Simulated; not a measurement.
System: CaF₂, space group Fm-3m (No. 225) (cell built by us, not taken from a database).

Structure:
```cif
data_structure
_symmetry_space_group_name_H-M 'P 1'
_symmetry_Int_Tables_number 1
_cell_length_a 3.8327
_cell_length_b 3.8327
_cell_length_c 3.8327
_cell_angle_alpha 60.000
_cell_angle_beta 60.000
_cell_angle_gamma 60.000
_cell_volume 39.81
loop_
_atom_site_label
_atom_site_type_symbol
_atom_site_fract_x
_atom_site_fract_y
_atom_site_fract_z
_atom_site_occupancy
Ca1 Ca 0.00000 0.00000 0.00000 1
F1 F 0.25000 0.25000 0.25000 1
F2 F 0.75000 0.75000 0.75000 1
```

Calculation: optical phonons of an insulator on the approach to the zone centre along x, y and z with the field of polar modes, imaginary frequencies are negative; plane waves with PAW datasets. Level: r2SCAN with D3(BJ), no spin polarisation.

- wave cutoff: 500 eV
- k mesh: 8×8×8
- occupations: fixed
- pressure: 0 GPa

What does the calculation give for the polar optical modes, transverse and longitudinal, approaching the zone centre along x?

The transverse (TO, twofold) lines lie at 269.2 and the longitudinal (LO) ones at 481.0 cm⁻¹, the same along x, y and z by the cubic symmetry.

```json
{"at": "x", "frequency (cm⁻¹)": "269.2", "degeneracy": "2", "dipole strength ((D/Å)²/amu)": "13"}
{"at": "x", "frequency (cm⁻¹)": "333.3", "degeneracy": "3", "dipole strength ((D/Å)²/amu)": "0"}
{"at": "x", "frequency (cm⁻¹)": "481.0", "degeneracy": "1", "dipole strength ((D/Å)²/amu)": "6.52"}
```

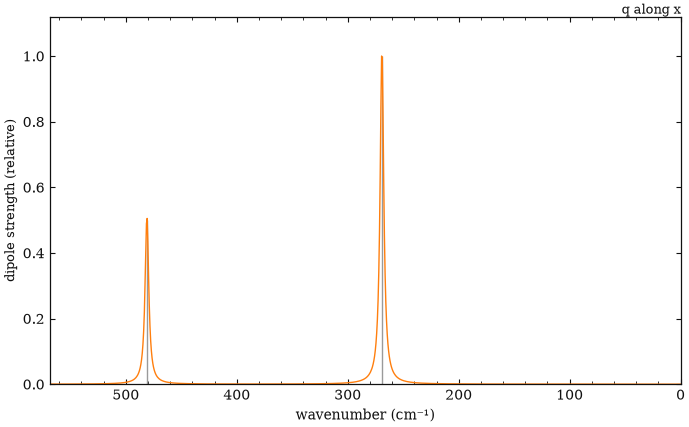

Lines are broadened by Lorentzians of 4 cm⁻¹ full width; the spectrum is scaled to its strongest line.

Keep in mind: dispersion damping borrowed.

Cost: the r2SCAN+D3(BJ) phonon run behind this needed 2 min of wall time on one thread of Arm Neoverse V2, with a peak memory of 2.3 GiB. Command: `dft run input.yaml --threads 1 --pin off --max-ram 2560MiB --backend cpu --events-out ev --progress --plain --runs-dir out`. The host was shared, so the time is rough. The program was a development build.
